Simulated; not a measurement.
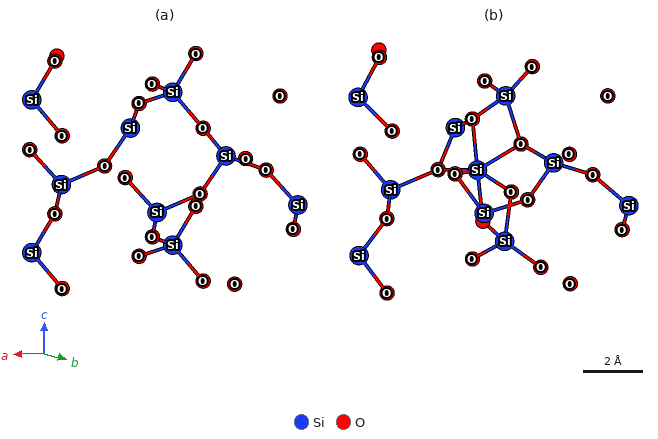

Left: perfect SiO2. Right: the same region with one point defect, after relaxing the atoms in a supercell of 72 sites. A ball-and-stick model of the atoms within 5.4 Å of one point, in a slice 5.0 Å thick across the line of sight, seen from a free direction.

Theory: DFT, PBEsol, PAW, plane waves. (plane-wave cutoff 420 eV; k-point mesh 1 × 1 × 1; mesh shifted by (0.25, 0.25, 0.25); no spin polarisation) Fermi-Dirac smearing of 0.01 eV. A uniform background neutralises the charged cell. The axes drawn are those of the host's conventional cell.

Q: Which defect is it?

A: An extra silicon atom is put between the host's atoms (an interstitial).

The charge state of the cell is +4.

Q: How does the lattice respond?

A: The Si atom starts at a place that has, in the undisturbed host, about 6 O at 2.28 to 2.39 Å, 2 Si at 2.48 Å around it and ends with 6 O at 1.82 to 1.92 Å. Of the host's atoms, an oxygen atom moves furthest from its site, by 0.68 Å. The Si atom itself moves about 0.20 Å from where it was put, the exact value depending on how a shift of the host is counted.

Limits of the set-up: the cell is charged, on a uniform background, and energies carry no finite-size correction.

Run time: the PBEsol relaxation behind this (73 atoms in its input) took 13 s (wall time) on one NVIDIA GB300 GPU, with 8 threads of Arm Neoverse V2. Command: `dft run in.yaml --threads 8 --pin off --max-ram 118750MiB --runs-dir r --events-out ev --progress --plain --backend cuda --devices 0,`. The machine was shared, so the time is rough. The program was a development build.
